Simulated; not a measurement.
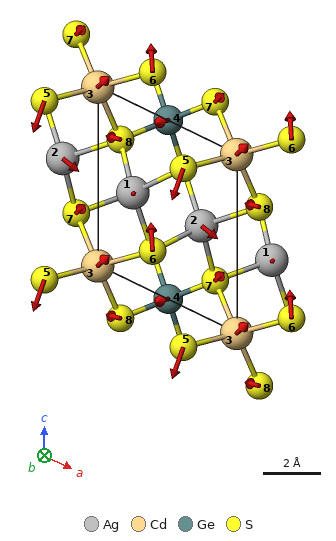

A relaxation of crystalline CdAg$_{2}$GeS$_{4}$ (built on the stannite type). The starting structure is drawn; red arrows show the displacements (the part carried along by the change of the cell is left out), 20 times their true length.

Style: ball-and-stick. Shown: the cell of the calculation, reduced to other axes, along the b axis. Lengths and directions refer to the drawn axes.

Case: shaken.

Level of theory: DFT, PBEsol, plane waves, PAW. (plane-wave cutoff 420 eV; k-point mesh 4 × 4 × 4; occupations fermi dirac; smearing width 0.05 eV; no spin polarisation; cell and atoms relaxed; force threshold 0.01 eV/Å; at most 120 steps)

What happened in the run?

Answer. The energy falls by 15.0 meV per atom in 3 accepted moves (4 points after the start). Largest force component: 1.3 eV/Å at the start, 0.0011 eV/Å at the end. The pressure goes from 1.34 to 0.01 GPa. The SCF was repeated once at an unchanged geometry on a basis and grid sized afresh for the cell, which shifted the energy by less than 0.05 meV per atom at most. The largest move relative to the cell is that of Ge4, 0.063 Å roughly along [−1 −3 −1]. Largest moves by element: Ge 0.063 Å, S 0.061 Å, Cd 0.041 Å, Ag 0.038 Å. Cell: a 5.487 → 5.574 Å (+1.6 %), b 5.623 → 5.583 Å (−0.7 %), c 6.900 → 6.955 Å (+0.8 %), α 113.0° → 113.6°, β 113.4° → 113.6°, γ 90.7° → 90.0°. Volume +1.1 %. Near-neighbour distances that change, for instance: Ge4–S5 2.148 → 2.246 Å, Ge4–S6 2.172 → 2.246 Å, Cd3–S8 2.484 → 2.543 Å, Ge4–S8 2.290 → 2.246 Å. Among the angles between lasting bonds that change: S7–Ge4–S8 105.9° → 111.3°, S5–Ag2–S6 116.0° → 111.7°, Ag1–S7–Ge4 111.5° → 115.0°. The space group (tolerance 0.01 Å) goes from P1 (No. 1) to I-42m (No. 121).

Time and hardware: the PBEsol relaxation behind this (8 atoms in its input) took 39 s on 4 threads of Arm Neoverse V1, with a peak memory of 0.72 GiB. Launch command: `dft run input.yaml --threads 4 --pin off --max-ram 4608MiB --backend cpu --events-out ev --progress --plain --runs-dir out`. The host was shared, so the time is rough. The program was a development build.
